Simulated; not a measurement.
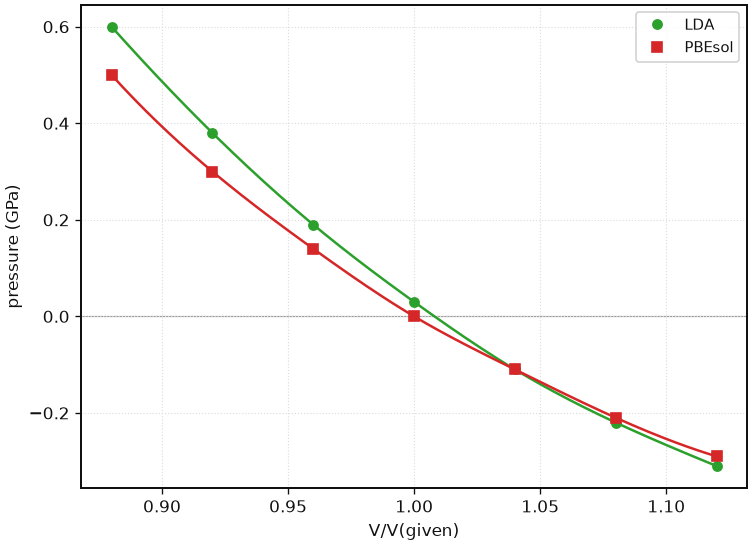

The figure shows the pressure against V/V(given), with one curve for each functional, for Na (space group Fd-3m).

Computed with an electronic-structure code: plane-wave DFT, scalar-relativistic PAW made under PBE with cores redone for the functional, no dispersion; the given relaxed cell is scaled uniformly, energy at zero smearing counts from the unscaled cell, pressure at the given Fermi-Dirac smearing is positive in compression. All runs: no spin polarisation.

- wave cutoff: 420 eV
- smearing width: 0.1 eV

Settings that differ: LDA: k mesh 9×9×9; PBEsol: k mesh 8×8×8; V(given) differs: LDA 48.29 Å³/atom, PBEsol 52.40 Å³/atom.

The numbers behind the figure:

LDA:
```
V/V(given)  pressure (GPa)
      0.88            0.60
      0.92            0.38
      0.96            0.19
      1.00            0.03
      1.04           -0.11
      1.08           -0.22
      1.12           -0.31
```

PBEsol:
```
V/V(given)  pressure (GPa)
      0.88            0.50
      0.92            0.30
      0.96            0.14
      1.00            0.00
      1.04           -0.11
      1.08           -0.21
      1.12           -0.29
```

Time and hardware: 14 timed runs behind this (inputs of 2 atoms) took 0.92 to 1.5 s of wall time each (median 0.97 s), on 2 threads of Arm Neoverse V1 (where recorded). Some hosts were shared, so the times are rough. The program was a development build.
